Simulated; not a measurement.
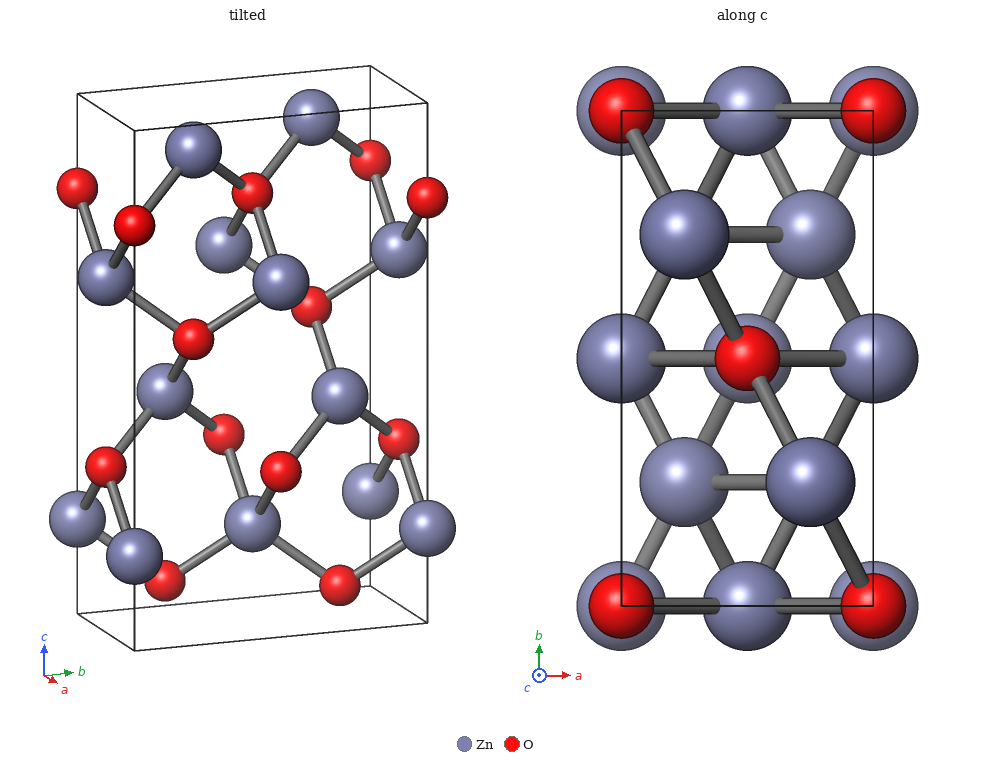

Ball-and-stick representation of a periodic structure, projected slightly off an axis and along the c axis. Lines trace the edges of the conventional unit cell. Cell: a = 3.00 Å, b = 5.90 Å, c = 10.11 Å, α = 90.00°, β = 90.00°, γ = 90.00°.

Source of the structure: a structure type filled with these elements by a generator (whether the compound takes this form wasn't checked). Earlier steps of the study may have refined or changed the cell and positions. A calculation with the program used it as input.

**Describe the arrangement of the atoms.**

It has the composition ZnO. Space group Fdd2 (No. 43), lattice face-centred orthorhombic. The cell holds 16 atoms (8 Zn, 8 O), Z = 8. Zn is coordinated by four O at about 2.0 Å. Around each O lie four Zn at about 2.0 Å. The bonds build a three-dimensional framework.

Computational set-up: DFT r2SCAN, scalar-relativistic, plane waves, PAW, wavefunction cutoff 500 eV, k-points about 0.17 Å⁻¹ apart, Gaussian smearing of 0.02 eV, no spin polarisation.

**Classify it as metallic or gapped, with the value.**

A semiconductor at this level, with a gap of 1.00 eV, direct.

**How are the electrons shared out in a Bader analysis?**

Zn +1.28 e; O -1.28 e.

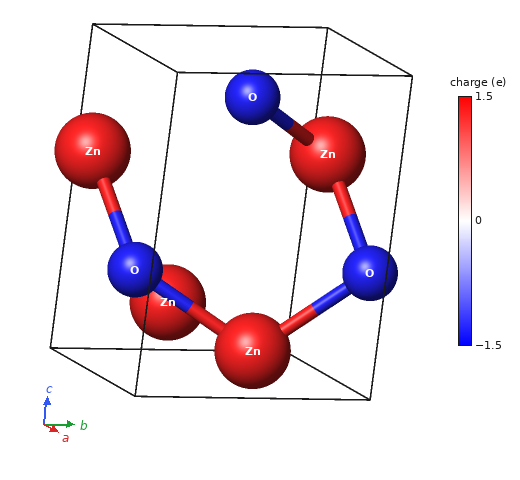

The atoms coloured by those charges. The run's cell of 4 atoms is drawn in a reduced setting, so axes and origin can differ from the first picture.

**Does the calculation find this structure at rest?**

No. The largest force is 0.03 eV/Å. The pressure is -6.6 GPa, so the cell would contract.

Timing: the r2SCAN single point behind this (4 atoms in its input) took 7.9 min of wall time on one thread of Arm Neoverse V1, with a peak memory of 1.4 GiB. Command: `dft run input.yaml --threads 1 --pin off --max-ram 2560MiB --backend cpu --events-out ev --progress --plain --runs-dir out`. The host was shared, so the time is rough. The program was a development build.
